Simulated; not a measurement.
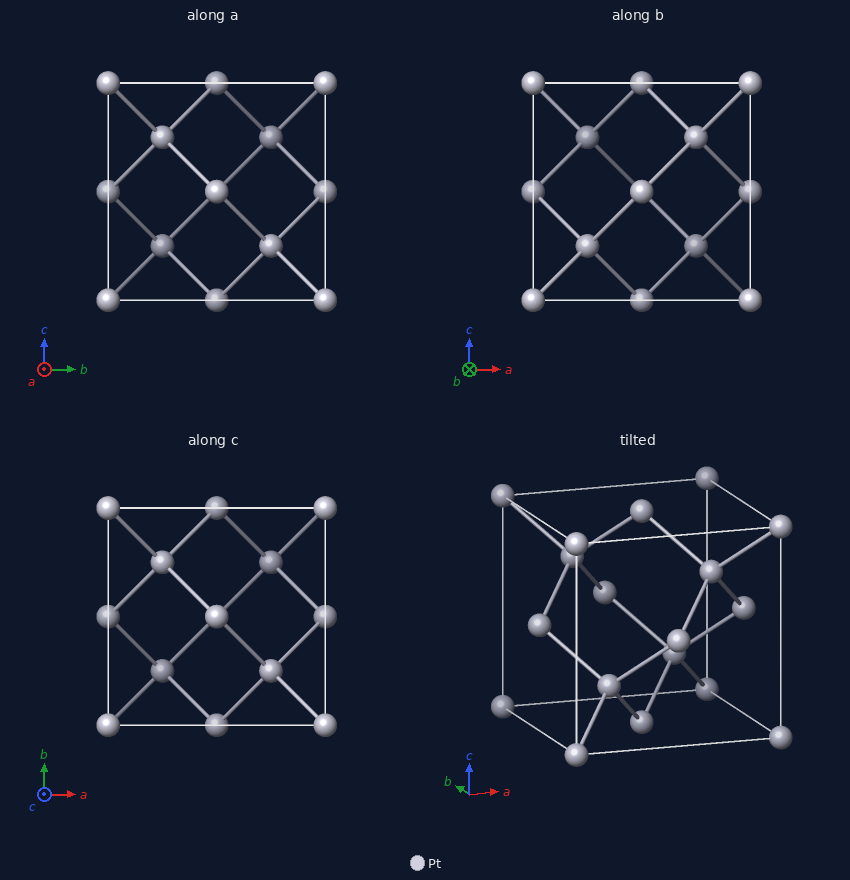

Ball-and-stick model, viewed along the a axis, along the b axis, along the c axis and slightly off an axis. Lines trace the edges of the conventional unit cell.

Lattice parameters: a = 5.8558 Å, b = 5.8558 Å, c = 5.8558 Å, α = 90.000°, β = 90.000°, γ = 90.000°.

Question: Convert the drawing into a CIF in P1 with every atom of the cell.

Answer:
```cif
data_structure
_symmetry_space_group_name_H-M 'P 1'
_symmetry_Int_Tables_number 1
_cell_length_a 5.8558
_cell_length_b 5.8558
_cell_length_c 5.8558
_cell_angle_alpha 90.000
_cell_angle_beta 90.000
_cell_angle_gamma 90.000
_cell_volume 200.80
loop_
_atom_site_label
_atom_site_type_symbol
_atom_site_fract_x
_atom_site_fract_y
_atom_site_fract_z
_atom_site_occupancy
Pt1 Pt 0.7500 0.7500 0.2500 1
Pt2 Pt 0.0000 0.5000 0.5000 1
Pt3 Pt 0.7500 0.2500 0.7500 1
Pt4 Pt 0.0000 0.0000 0.0000 1
Pt5 Pt 0.2500 0.7500 0.7500 1
Pt6 Pt 0.5000 0.5000 0.0000 1
Pt7 Pt 0.2500 0.2500 0.2500 1
Pt8 Pt 0.5000 0.0000 0.5000 1
```

The initial geometry was a structure type filled with this element by a generator (whether the element takes this form wasn't checked). Earlier steps of the study may have refined or changed the cell and positions. It went into a calculation with the program.

Timing: the PBE equation of state behind this (2 atoms in its input) took 5 s of wall time on one thread of Intel Xeon Platinum 8259CL (Skylake/Cascade Lake). Launch command: `dft run input.yaml --threads 1 --pin off --max-ram 3584MiB --backend cpu --events-out ev --progress --plain --runs-dir out`. The host was shared, so the time is rough. The program was a development build.
